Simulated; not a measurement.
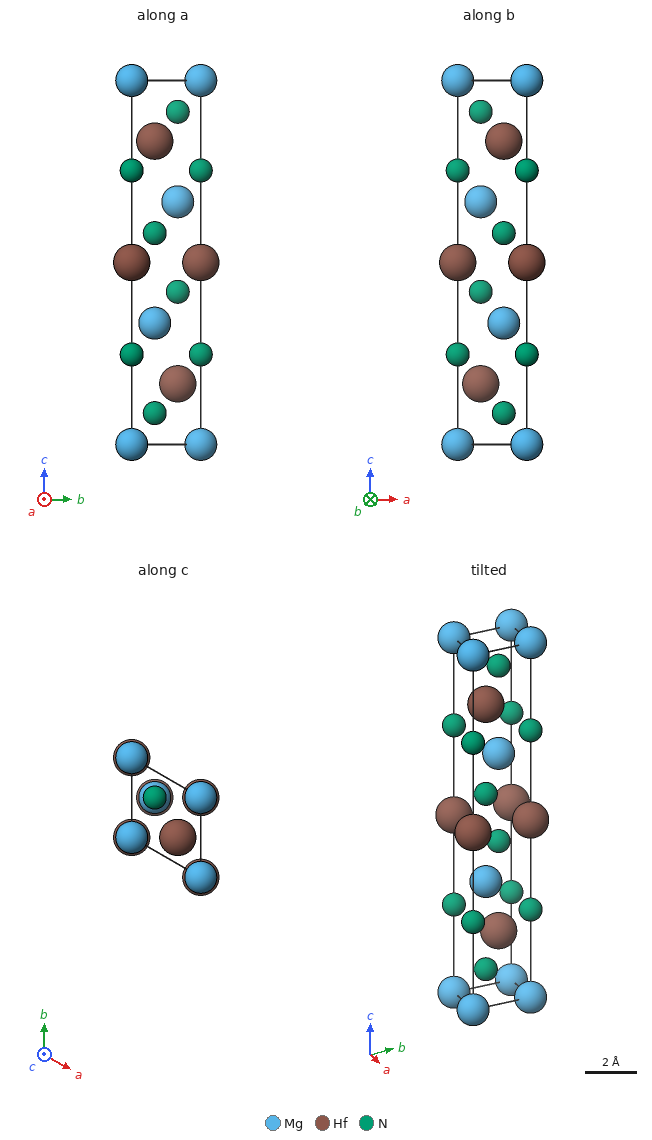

This spheres-only model is shown along the a axis, along the b axis, along the c axis and slightly off an axis. Thin lines show the conventional unit cell, with boundary atoms drawn in all their periodic places.

Lattice parameters: a = 3.181 Å, b = 3.181 Å, c = 14.513 Å, α = 90.00°, β = 90.00°, γ = 120.00°. Put a along x and b in the xy plane.

**Transcribe the picture into a POSCAR file, with free fractional coordinates to two decimals.**

```
Mg Hf N
1.0
     3.181    0.000    0.000
    -1.591    2.755    0.000
     0.000    0.000   14.513
Mg Hf N
3 3 6
Direct
  0.00 0.00 0.00
  0.6667 0.3333 0.3333
  0.3333 0.6667 0.6667
  0.6667 0.3333 0.8333
  0.3333 0.6667 0.1667
  0.00 0.00 0.50
  0.3333 0.6667 0.91
  0.00 0.00 0.75
  0.00 0.00 0.25
  0.6667 0.3333 0.09
  0.6667 0.3333 0.58
  0.3333 0.6667 0.42
```

The structure was taken from a structure type filled with these elements by a generator (whether the compound takes this form wasn't checked). The cell was then strained or its atoms displaced on purpose. It was run through an electronic-structure code as a DFT input.

At this level of theory the cell isn't at rest (compressed, at 11 GPa), so its distances can differ from those at equilibrium, the more so the softer the solid.

Timing: the HSE06 single point behind this (4 atoms in its input) needed 81 s of wall time on 4 threads (processor not recorded). The program was a development build.
